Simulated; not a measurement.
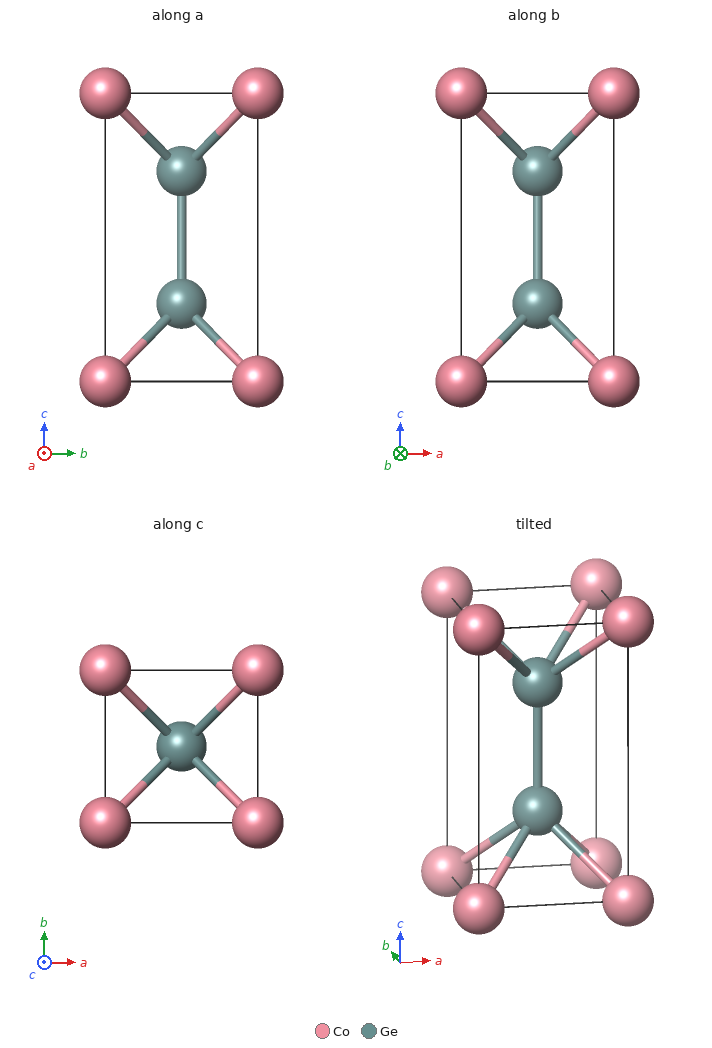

The image is a ball-and-stick drawing of a crystal, viewed along the a axis, along the b axis, along the c axis and slightly off an axis. The outline marks the conventional unit cell.

Lattice parameters: a = 2.746 Å, b = 2.746 Å, c = 5.186 Å, α = 90.00°, β = 90.00°, γ = 90.00°. Put a along x and b in the xy plane.

> Give the atomic positions as a POSCAR file, with free fractional coordinates to two decimals.

```
Co Ge
1.0
     2.746    0.000    0.000
     0.000    2.746    0.000
     0.000    0.000    5.186
Co Ge
1 2
Direct
  0.00 0.00 0.00
  0.50 0.50 0.27
  0.50 0.50 0.73
```

The geometry is that of a generated cell, made by putting these elements into a known structure type (the compound may or may not exist in this form), without relaxation. It went into a calculation with the program.

At this level of theory the run's own cell isn't at rest (compressed, at 23 GPa), so its distances can differ from those at equilibrium, the more so the softer the solid.

Timing: the run behind this (6 atoms in its input) took 2 min of wall time on 2 threads (processor not recorded). The program was a development build.
